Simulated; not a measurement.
**Sn$_{7}$O$_{16}$: density-of-states calculation (part 1 of 2)**

- system: Sn$_{7}$O$_{16}$ (23 atoms in the cell)
- method: DFT PBE, scalar-relativistic, plane waves, PAW, no spin polarisation

The structure was built on a prototype by a generator; it need not be a known phase. It belongs to a series of runs on one base structure; here: 1 of 8 Sn atoms taken out at random, relaxed. Figures and captions count atoms from 1; the log counts them from 0 in places.

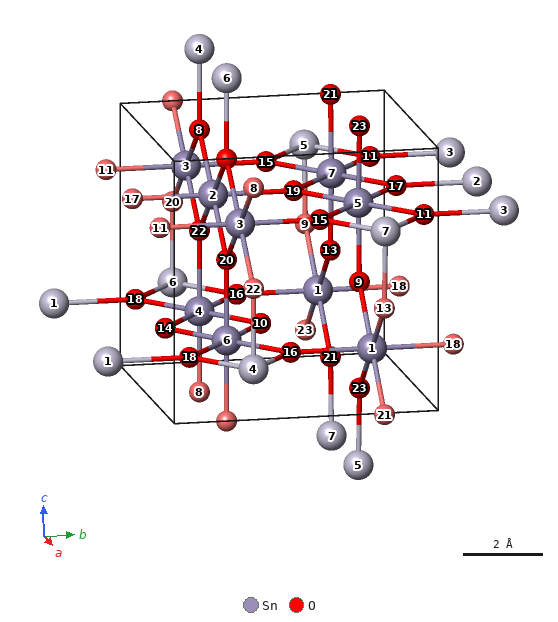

*The input geometry (ball-and-stick view of the cell of the calculation, seen slightly off an axis; neighbours outside the cell are drawn fainter; atoms are numbered from 1 in the order of the input). An atom can appear more than once, as a periodic image.*

Near neighbours in the periodic cell (some may lie outside the picture): Sn has 6 O at 2.04 to 2.12 Å; O has 3 Sn at 2.08 to 2.12 Å; O has 2 Sn at 2.04 to 2.06 Å.

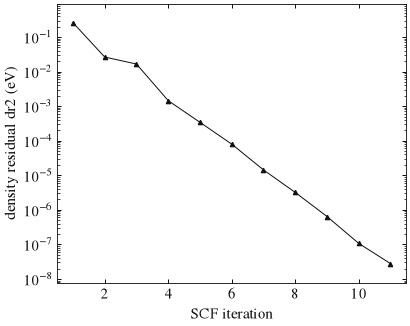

*Convergence of the self-consistent field: density residual dr2 against the SCF iteration.*

The residual falls at every step.

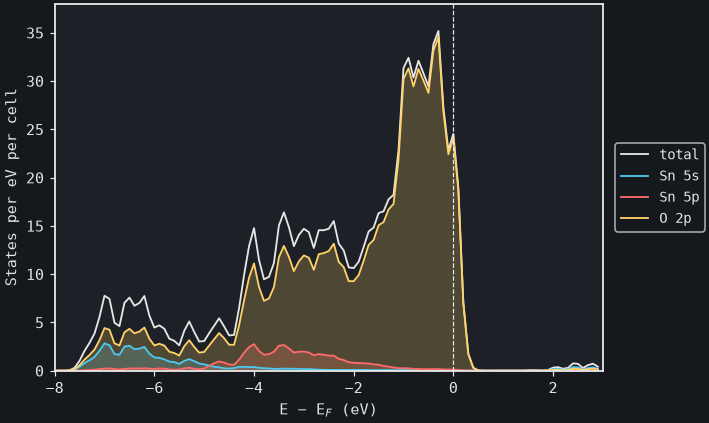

*Density of states (projected on Löwdin-orthogonalised atomic shells), with energies from the Fermi level.*

There are states at the Fermi level: a metal at this level of theory.

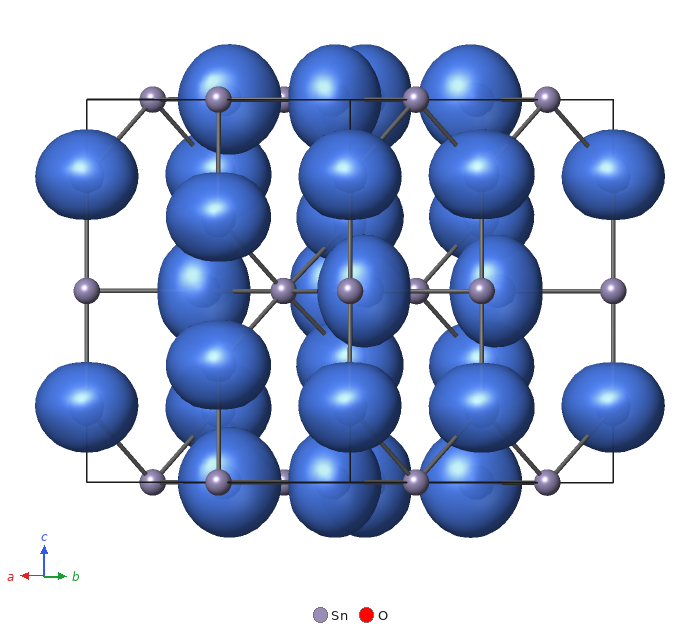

*Isosurface of the electron localisation function at 0.65 (blue), seen along [110]. Core shells and regions of very low density are left out. Sticks mark near contacts. The outline is the cell set on symmetry axes.*

Profiles from the grid: Sn–O (2.04 Å): the ELF is about 0.25 at the midpoint; no shared pair; the contact is polar. Sn–O (2.09 Å): the ELF is about 0.25 at the midpoint (a polar contact without a shared pair, in a metal). The plotted fields are those of the smooth pseudo-waves, so they aren't physical inside the PAW spheres.

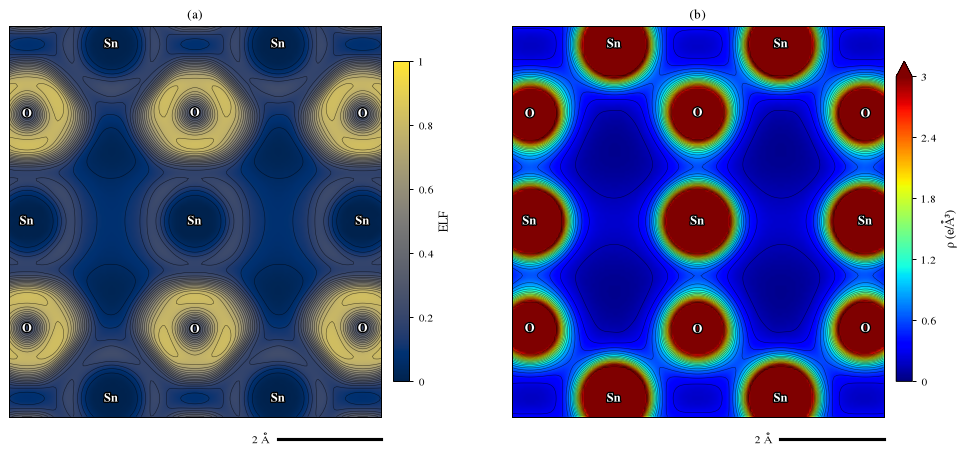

*(a) ELF; (b) valence charge density (pseudo) on the (010) plane of the conventional cell.*

The section cuts through Sn and O sites. Sn–O (2.10 Å): the density is about 0.61 e/Å³ at the midpoint; the ELF is about 0.25 at the midpoint (no shared pair; the contact is polar). Away from the nuclei the density in this plane falls to 0.04 e/Å³ at its lowest.

The input and output of the run follow.

Input file:
```yaml
crystal:
  lattice:
    - [6.504634, 0.000974, -0.000643]
    - [0.001026, 6.864875, -0.000324]
    - [-0.000678, -0.000322, 6.856137]
  atoms:
    - { symbol: Sn, position: [0.9998205962, 0.7490439754, 0.2498084332] }
    - { symbol: Sn, position: [0.4996655522, 0.2490570899, 0.7499580121] }
    - { symbol: Sn, position: [0.9996670224, 0.248974735, 0.7500493808] }
    - { symbol: Sn, position: [0.2475188809, 0.2489716924, 0.2499402648] }
    - { symbol: Sn, position: [0.7481000201, 0.7490700695, 0.7492150448] }
    - { symbol: Sn, position: [0.7518624315, 0.2491356276, 0.2500636697] }
    - { symbol: Sn, position: [0.2511461883, 0.748998493, 0.7509419988] }
    - { symbol: O, position: [0.2487772325, 0.2489699276, 0.9422498775] }
    - { symbol: O, position: [0.7675665372, 0.7489468992, 0.4518968245] }
    - { symbol: O, position: [0.4995826828, 0.4297717822, 0.250159547] }
    - { symbol: O, position: [0.9996439351, 0.9459681465, 0.7500479524] }
    - { symbol: O, position: [0.7506167505, 0.2489242968, 0.9422746822] }
    - { symbol: O, position: [0.2308617486, 0.7485473506, 0.4534901545] }
    - { symbol: O, position: [0.4997934942, 0.0682866871, 0.250075287] }
    - { symbol: O, position: [0.999538618, 0.5520563426, 0.750312404] }
    - { symbol: O, position: [0.9996809813, 0.4406605082, 0.2498607583] }
    - { symbol: O, position: [0.4996483098, 0.9435471079, 0.7498095032] }
    - { symbol: O, position: [0.999736475, 0.0573787548, 0.2500825391] }
    - { symbol: O, position: [0.499683931, 0.5545316063, 0.7500475182] }
    - { symbol: O, position: [0.7506474615, 0.2490723277, 0.5577646106] }
    - { symbol: O, position: [0.2323302914, 0.7490148006, 0.0481815024] }
    - { symbol: O, position: [0.2486118408, 0.2490824208, 0.5577587125] }
    - { symbol: O, position: [0.7682679673, 0.7492555585, 0.0467233716] }
basis:
  ecutwfc: 420
kpoints:
  mp_grid: { grid: [5, 5, 5] }
hamiltonian:
  xc: pbe
scf:
  occupations: { method: gaussian, width: 0.1 }
  n_extra_bands: 11
output:
  forces: true
  stress: true
  eigenvalues: true
  populations: true
  dos:
    method: { smearing: { sigma: 0.1, scheme: gaussian } }
    projected: true
    de: 0.02
  write_density: true
  write_potential: true
  elf: true
  volumetric_format: npy
```

Command:
```bash
dft run input.yaml --threads 4 --pin off --max-ram 9216MiB --backend cpu --events-out ev --progress --plain --runs-dir out
```

What the program printed:
```
scf.n_extra_bands = 11 over 97 filled bands (N_el = 194.0): the run solves 108 bands
Engine: dft, aarch64-unknown-linux-gnu
Pseudopotentials: kind: paw
Pseudopotential: Sn, paw, valence charge 14, recommended cutoff 420 eV (normal), Sn.paw
Pseudopotential: O, paw, valence charge 6, recommended cutoff 420 eV (normal), O.paw
Functional definition: PBE
  parameter kappa = 0.804
  parameter beta = 0.06672455060314922
  exchange = pbe_x(kappa = kappa, mu = beta*pi^2/3)
  correlation = pbe_c(beta = beta)
Crystal: 23 atoms, lattice volume = 306.150 Å³
Basis set: ecut = 420 eV, 6033 PW (Γ), exchange–correlation on 90×96×96 points (8 copies of the dense FFT grid, shifted against one another)
Bands: 108, of which v1, the nominal top of the filled ones, is band 97 counted from 1 (96 counted from 0)
Symmetry: 1 space group operations
Space group: P1 (ITA 1), of the structure as read, at distance tolerance 6.7e-5 Å
k-points: 63 of 125 (time reversal used)
Non-local potential: Sn, projectors of the file, l = 0: 2, l = 1: 2, l = 2: 2, l = 3: 2
Non-local potential: O, projectors of the file, l = 0: 2, l = 1: 2, l = 2: 1
PAW form: soft (Blöchl's): semilocal exchange-correlation on the pseudo side does not see the compensation charge
PAW one-centre angular grid: Sn, 590 points (default); XC on 64 Gauss nodes
PAW one-centre angular grid: O, 110 points (default); XC on 64 Gauss nodes
Initial density: superposition of atomic densities (neutral atoms: chi_scale 0, normalization atom), corrected by the library's trained network
Initial wavefunctions: pseudopotential atomic-orbital guess
Functional: x = pbe(κ = 0.804, μ = 0.2195149727645171), c = pbe(β = 0.06672455060314922)
SCF iter   1: F=—  HF=-51235.499707 eV  |F-HF|=—  |Δ(HF+E_count)|=         —  Δρ=8.01e-3  dr2=2.58e-1  ethr=1.77e-3  ⟨swp⟩=5.2  Hψ=27195  notcnv=0  defer=119
preconditioner: auto → LDOS  [metal: Δε(μ)=0.001 eV  Ē_g=15.697 eV  σ=0.100 eV  W_gap=0.01  n_scr=80 (ndim 8)  ℏωp=29.6 eV  f_vac=0.071  D(μ)=24.47/eV (n_scr^D=270)  β→1.0]
SCF iter   2: F=—  HF=-51235.488478 eV  |F-HF|=—  |Δ(HF+E_count)|=   1.12e-2  Δρ=3.42e-3  dr2=2.63e-2  ethr=1.33e-4  ⟨swp⟩=1.0  Hψ=8190  notcnv=0  defer=134
SCF iter   3: F=—  HF=-51235.490498 eV  |F-HF|=—  |Δ(HF+E_count)|=   2.02e-3  Δρ=2.45e-3  dr2=1.65e-2  ethr=1.35e-5  ⟨swp⟩=2.1  Hψ=11794  notcnv=0  defer=134
SCF iter   4: F=—  HF=-51235.489500 eV  |F-HF|=—  |Δ(HF+E_count)|=   9.98e-4  Δρ=6.09e-4  dr2=1.44e-3  ethr=8.53e-6  ⟨swp⟩=1.0  Hψ=6654  notcnv=0  defer=134
SCF iter   5: F=—  HF=-51235.489637 eV  |F-HF|=—  |Δ(HF+E_count)|=   1.37e-4  Δρ=2.91e-4  dr2=3.40e-4  ethr=7.43e-7  ⟨swp⟩=1.0  Hψ=6655  notcnv=0  defer=134
SCF iter   6: F=—  HF=-51235.489634 eV  |F-HF|=—  |Δ(HF+E_count)|=   2.43e-6  Δρ=1.36e-4  dr2=7.95e-5  ethr=1.75e-7  ⟨swp⟩=1.2  Hψ=6682  notcnv=0  defer=134
SCF iter   7: F=—  HF=-51235.488900 eV  |F-HF|=—  |Δ(HF+E_count)|=   7.35e-4  Δρ=6.40e-5  dr2=1.43e-5  ethr=4.10e-8  ⟨swp⟩=2.4  Hψ=11614  notcnv=0  defer=134
SCF iter   8: F=—  HF=-51235.488901 eV  |F-HF|=—  |Δ(HF+E_count)|=   1.31e-6  Δρ=3.32e-5  dr2=3.19e-6  ethr=7.37e-9  ⟨swp⟩=1.0  Hψ=6656  notcnv=0  defer=134
SCF iter   9: F=—  HF=-51235.488901 eV  |F-HF|=—  |Δ(HF+E_count)|=  5.82e-11  Δρ=1.55e-5  dr2=6.41e-7  ethr=1.64e-9  ⟨swp⟩=1.1  Hψ=6671  notcnv=0  defer=134
SCF iter  10: F=—  HF=-51235.488901 eV  |F-HF|=—  |Δ(HF+E_count)|=   1.16e-7  Δρ=6.56e-6  dr2=1.07e-7  ethr=3.30e-10  ⟨swp⟩=1.4  Hψ=6726  notcnv=0  defer=134
SCF iter  11: F=-51235.488901 eV  HF=-51235.488901 eV  |F-HF|=1.96e-8  |Δ(HF+E_count)|=   3.38e-8  Δρ=3.08e-6  dr2=2.78e-8  ethr=5.15e-11  ⟨swp⟩=15.6  Hψ=51493  notcnv=0
SCF 1 converged in 11 iterations: F = -51235.488901 eV  dr2 = 2.78e-8
  greatest PAW one-centre occupation: 0.996 electrons in one spin orbital (limit 2), on the Sn atom at site 2 (counted from 0), in its partial waves of l = 2
SCF converged after 11 iterations
Free energy (F): -51235.488901 eV
Harris-Foulkes:  -51235.488901 eV  (|F-HF|=1.96e-8)
Internal energy: -51235.364070 eV  (E = F + TS)
E sigma→0 (E₀):  -51235.426486 eV
Entropy (-TS):   -0.124831 eV (-5.427 meV/atom)
Fermi energy:    6.644001 eV
--- Per-component energies (eV) ---
  E_band       = -842.962462
  E_kinetic    = 4101.092299
  E_local      = -12662.532955  (includes V_loc(G=0)·N_el)
  E_nonlocal   = 567.078953
  E_hartree    = 6235.009085
  E_xc         = -3824.812676
  E_vxc        = -2141.421459  (∫ρ·V_xc dr)
  E_paw        = -31560.031703  (= ΣΔE_a)
  E_vpaw       = -3177.237251  (= ΣTr[D̂ρ^β])
  E_aug_tail   = 0.038729  (compensation charges beyond the density's cutoff)
  E_ewald      = -14091.205802
  E_smearing   = -0.124831  (= −TS)
  E_closure    = -0.000000  (closes the sum)
  Σ components = -51235.488901   (vs F -51235.488901, Δ=0.00e0)
```

Time and hardware: the PBE single point behind this (23 atoms in its input) took 2.2 min on 4 threads of Arm Neoverse V1, with a peak memory of 1.9 GiB. The host was shared, so the time is rough. The program was a development build.
